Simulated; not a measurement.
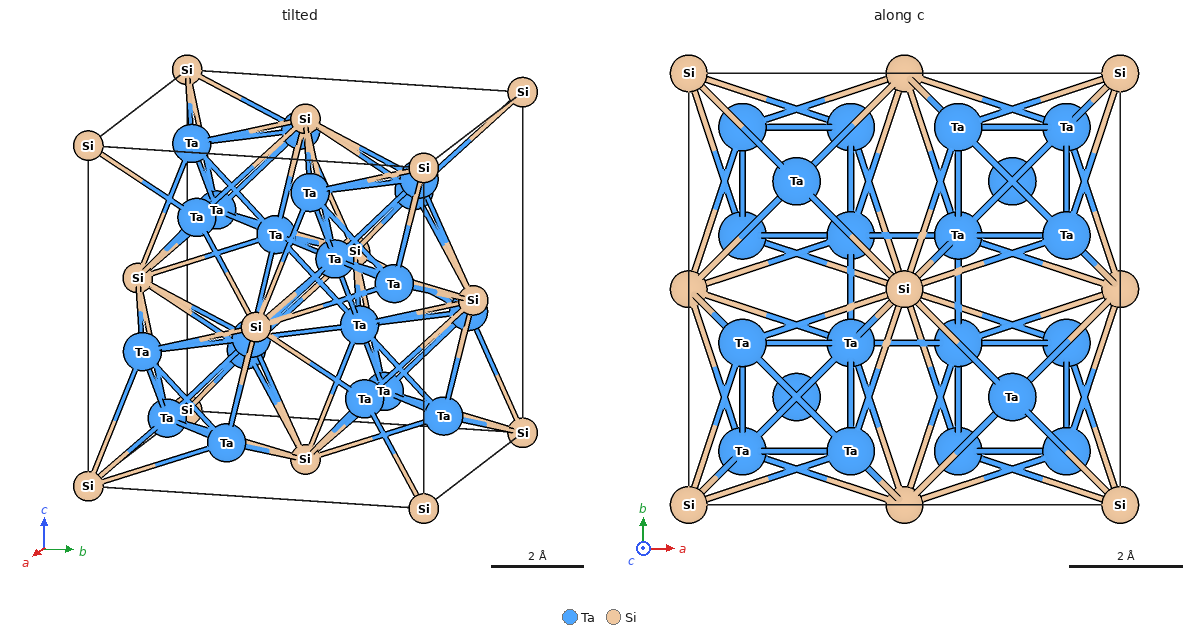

The figure gives a ball-and-stick picture of the atoms, viewed slightly off an axis and along the c axis. The conventional unit cell is drawn as a box. Cell: a = 7.64 Å, b = 7.64 Å, c = 7.64 Å, α = 90.00°, β = 90.00°, γ = 90.00°.

Starting structure: a structure type filled with these elements by a generator (whether the compound takes this form wasn't checked). Earlier steps of the study, as a rule a relaxation of our own, may have changed the cell and positions, so they can lie some per cent off the listed ones. A calculation with the program used it as input.

**What can be read from this drawing?**

It has the composition Ta5Si. The symmetry is that of F-43m (No. 216), on a face-centred cubic lattice. Content of the cell: 20 Ta, 4 Si (Z = 4). Each Si has 16 Ta at about 3.2 to 3.3 Å. Some metal-metal contacts may not be counted. The bonds build a three-dimensional framework.

Calculation details: DFT PBE, scalar-relativistic, plane waves, PAW; a basis cut at 420 eV, k-points about 0.18 Å⁻¹ apart, Gaussian smearing of 0.1 eV, no spin polarisation.

**Does it come out as a metal, or with a gap?**

No gap: in this calculation bands cross the Fermi level.

**How are the electrons shared out in a Bader analysis?**

Ta 0.00 to +0.47 e; Si -0.48 e.

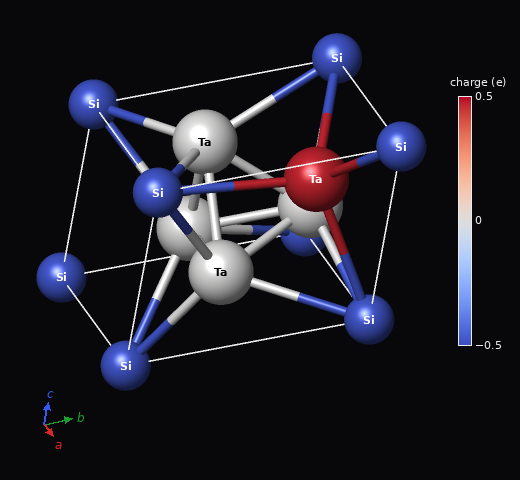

The atoms coloured by those charges. The run's cell of 6 atoms is drawn, so axes and origin can differ from the first picture.

**Is the structure relaxed at this level of theory?**

Yes. All forces vanish to within 0.01 eV/Å. The pressure is 0.0 GPa, close to zero.

Run time: the PBE single point behind this (6 atoms in its input) took 1.9 min (wall time) on one thread of Arm Neoverse V1, with a peak memory of 0.52 GiB. The command was `dft run input.yaml --threads 1 --pin off --max-ram 2560MiB --backend cpu --events-out ev --progress --plain --runs-dir out`. The host was shared with other jobs. The program was a development build.
